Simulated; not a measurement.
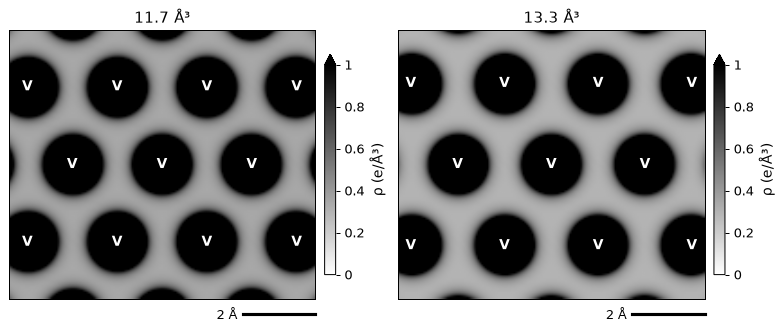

V. The valence charge density (pseudo) of cells scaled evenly to different volumes (given per atom above each panel), on the (001) plane of each (indices in the axes of the cell below), at one length scale and on one colour scale.

A generated structure, not necessarily the stable one; computed without spin polarisation.

These are results of DFT, PBEsol, plane waves (420 eV) with PAW, scalar-relativistic, not measurements.

In a PAW calculation such maps are meaningful between the atoms, not at the nuclei.

The largest cell:

```xyz
4
Lattice="2.5886 0.0000 0.0000 -1.2943 2.2418 0.0000 0.0000 0.0000 9.1988" Properties=species:S:1:pos:R:3 pbc="T T T"
V     0.0000    0.0000    0.0000
V     0.0000    0.0000    4.5994
V     0.0000    1.4945    2.2997
V     1.2943    0.7473    6.8991
```

| volume (Å³/atom) | V–V contact in the plane (Å) | ρ at its midpoint (e/Å³) | pressure (GPa) | 
| --- | --- | --- | --- |
| 11.74 | 2.481 | 0.368 | 30.4 | 
| 12.28 | 2.518 | ? | ? | 
| 13.35 | 2.589 | 0.312 | 0.1 | 

What values belong in the row with question marks?

Over the known rows ln ρ falls by 1.53 per Å of V–V distance (the line through the two), which gives 0.348 e/Å³ at 2.518 Å; the calculation gives 0.348 e/Å³. For the pressure, a straight line in volume between the neighbouring rows gives 20.2 GPa; the calculation gives 18.3, lower because pressure rises ever faster on compression.

Cost: 3 timed runs behind this (PBEsol equation of state; inputs of 4 atoms) needed 6.3 to 6.7 s of wall time each, on 2 threads (processor not recorded). The program was a development build.
